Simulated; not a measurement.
System: zincblende CuI, space group F-43m, 2 atoms in the primitive cell, relaxed with r2SCAN; unstrained, cubic a = 6.024 Å. The cell is strained biaxially in the (111) plane; the length along [111] and the atoms are relaxed again with r2SCAN. Points keep the names of the unstrained cell; those that the strain makes unlike carry their directions on the cubic axes x, y, z. PBE, built-in PAW set, no spin polarisation, no spin-orbit coupling, 8×8×8 k mesh, 420 eV cutoff, Fermi-Dirac smearing of 0.02 eV.

At 0 % the lowest conduction levels at the points plotted lie 1.17 eV (Γ), 2.16 eV (L [1−1−1]/[1−11]/[11−1]) and 2.16 eV (L [111]) above the valence top at Γ.

Q: How does each level move from −2.22 % to +0.5 %?

A: Γ falls by 0.06 eV, L [1−1−1]/[1−11]/[11−1] rises by 0.09 eV and L [111] falls by 0.35 eV. Unstrained, the L points are equivalent. At −2.22 % the lowest conduction level is 2.07 eV at L [1−1−1]/[1−11]/[11−1] and 2.44 eV at L [111] above the valence top, a splitting of 0.37 eV, or 168 meV for each 1 % of strain on average. The lowest is the one at Γ, over the whole range, so among these points the gap stays direct.

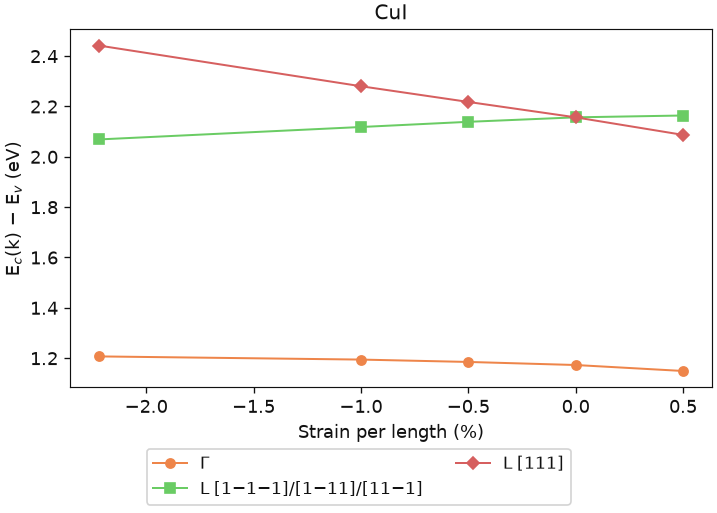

Lowest conduction level at each named k point, counted from the valence-band top at Γ.

```
 strain  Γ (eV)  L [1−1−1]/[1−11]/[11−1] (eV)  L [111] (eV)
−2.22 %    1.21                          2.07          2.44
   −1 %    1.19                          2.12          2.28
 −0.5 %    1.18                          2.14          2.22
    0 %    1.17                          2.16          2.16
 +0.5 %    1.15                          2.16          2.09
```

The strain splits the threefold valence top at Γ, and levels count from its highest part. Spin-orbit coupling is left out, which matters for I. LDA, GGA and most meta-GGA functionals understate gaps.

Timing: 5 timed runs behind this (PBE single point; inputs of 2 atoms) took 1.3 to 10 s of wall time each (median 2.1 s), on 2 to 4 threads of AMD EPYC 7R43 (Zen 3) or Arm Neoverse V2 (where recorded). Launch command of the longest: `dft run input.yaml --threads 2 --pin off --max-ram 2211MiB --backend cpu --events-out ev --progress --plain --runs-dir out`. Some hosts were shared, so the times are rough. The program was a development build.
